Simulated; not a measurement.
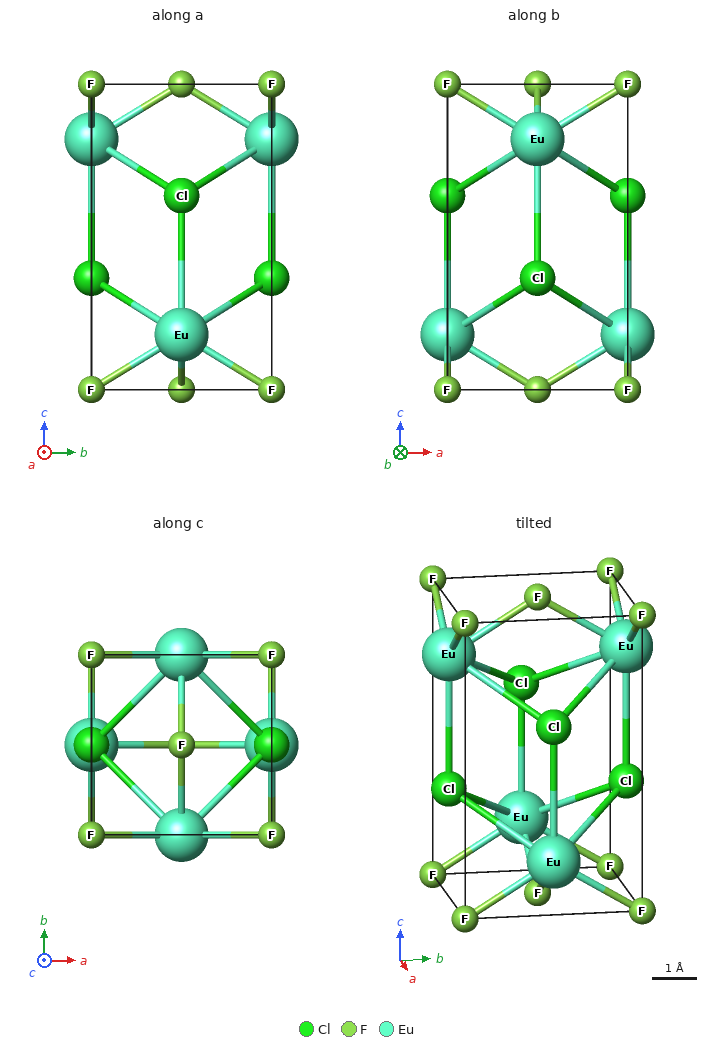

Drawn in the ball-and-stick manner and seen along the a axis, along the b axis, along the c axis and slightly off an axis. The lines enclose the conventional unit cell; boundary atoms appear with their images.

Lattice parameters: a = 4.169 Å, b = 4.169 Å, c = 7.066 Å, α = 90.00°, β = 90.00°, γ = 90.00°.

### Give the structure in the form of a table of Wyckoff sites, with free fractional coordinates to two decimals.

Space group P4/nmm:1 (No. 129).
```json
{"atom": "Cl", "site": "2c", "x": "0.00", "y": "0.50", "z": "0.64"}
{"atom": "F", "site": "2a", "x": "0.00", "y": "0.00", "z": "0.00"}
{"atom": "Eu", "site": "2c", "x": "0.00", "y": "0.50", "z": "0.18"}
```

The geometry is that of a generated cell, made by putting these elements into a known structure type (the compound may or may not exist in this form), without relaxation. It was run through an electronic-structure code as a DFT input.

At this level of theory the cell isn't at rest (force components up to 1.5 eV/Å), so its distances can differ from those at equilibrium, the more so the softer the solid.

Cost: the run behind this (6 atoms in its input) took 2.4 min of wall time on 2 threads (processor not recorded). The program was a development build.
